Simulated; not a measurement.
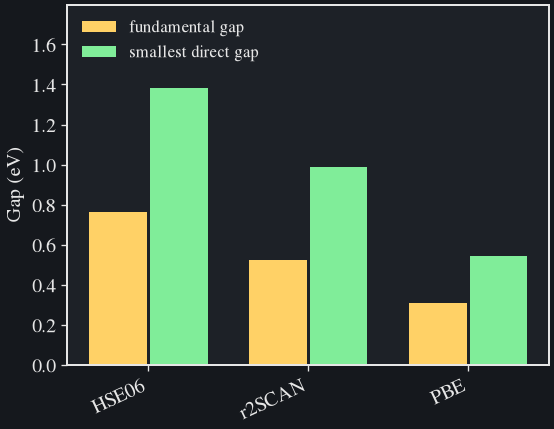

Gaps of SnGe, space group F-43m, 2 atoms in the cell, zincblende type, hydrostatic strain −5.7%, at several levels of theory on one cell (plane waves and PAW; edges over the mesh and the special points).

> How does the gap depend on the level, and does its kind change?

In rising order: PBE 0.31 eV, r2SCAN 0.52 eV and HSE06 0.76 eV. It is indirect at every level.

Cost: 3 timed runs behind this (inputs of 2 atoms) needed 0.61 to 22 s of wall time each, on 4 threads (processor not recorded). The program was a development build.
